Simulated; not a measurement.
```xyz
4
Lattice="2.7424 0.0000 0.0000 -1.3712 2.3750 0.0000 0.0000 0.0000 4.7259" Properties=species:S:1:pos:R:3 pbc="T T T"
Li    0.0000    0.0000    0.0000
Li    0.0000    0.0000    2.3629
F     1.3712    0.7917    1.1815
F     0.0000    1.5833    3.5444
```

Space group P6₃/mmc; a structure generated by program, which may or may not match a known phase; changed on purpose from its base cell (volume × 0.91, shape and atoms relaxed); computed pressure about 8 GPa in this cell.

Computed with DFT PBE, scalar-relativistic, plane waves, PAW.

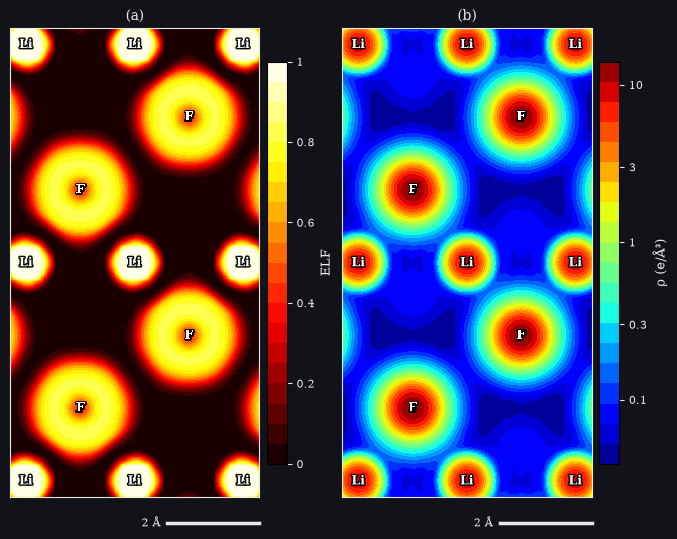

LiF. (a) ELF; (b) valence charge density (pseudo) on the (110) plane of the conventional cell.

Core electrons are frozen (PAW), and the valence fields are smoothed inside the atomic spheres.

Interpret the plot.

Answer. The section cuts through Li and F sites. Li–F (1.98 Å): the density is about 0.3 e/Å³ at the midpoint; the ELF peaks at about 0.80 in the valence shell of F, 0.6 Å from its nucleus, and falls to about 0 next to Li: a closed-shell, largely ionic contact. Between the atoms the lowest density in this plane is 0.04 e/Å³. The features right at Li lie inside the PAW spheres, where the map follows smoothed inner orbitals and isn't to be read closely.

Does the calculation make it a metal, or give it a gap?

Answer. It is gapped, with a Kohn–Sham gap of 9.5 eV at the computed k-points, an upper bound to the gap of this method.

Time and hardware: the PBE fixed-volume relaxation behind this (4 atoms in its input) took 1.4 s on one thread of AMD EPYC 9R45 (Zen 5), with a peak memory of 0.39 GiB. Launch command: `dft run input.yaml --threads 1 --pin off --max-ram 2560MiB --backend cpu --events-out ev --progress --plain --runs-dir out`. The host was shared, so the time is rough. The program was a development build.
